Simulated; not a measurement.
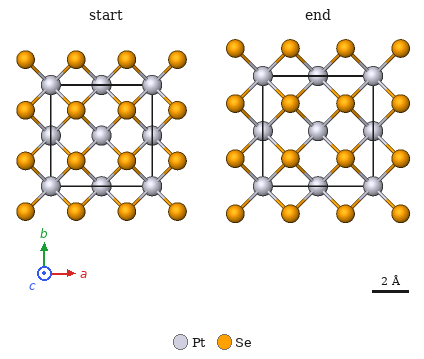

The structure of a crystal of PtSe2 (a generated structure, set up in Fm-3m) before (left) and after (right) a relaxation, at one scale.

The picture is a ball-and-stick view of the conventional cell (4 times the calculation's cell), seen along the c axis. Lengths and directions refer to the drawn axes.

Case: cell and atoms relaxed from a first guess.

Method: DFT, PBE, PAW with the program's default frozen-core files, scalar-relativistic. Set-up: plane-wave cutoff 420 eV; k-point mesh 10 × 10 × 10; occupations fermi dirac; smearing width 0.05 eV; no spin polarisation; cell and atoms relaxed; force threshold 0.005 eV/Å; at most 80 steps.

**Summarise the run.**

After 5 accepted moves (7 points after the start) the energy has fallen by 569 meV per atom. All forces vanish by symmetry, so only the cell relaxes. The pressure goes from 49.76 to 0.01 GPa. At 2 points the geometry stayed and the basis and grid were re-selected for the new cell (energy shift of 1.9 meV per atom at most each time). The atoms keep their places relative to the cell (all moves are under 0.005 Å). The volume changes by +28.9 %, with a = b = c 5.780 → 6.290 Å (+8.8 %). Some distances before and after: Pt–Se 2.503 → 2.724 Å. The space group stays Fm-3m (No. 225). Cost: 27 s on 1 thread of Arm Neoverse V2, with other jobs on the host, peak memory 0.38 GiB.
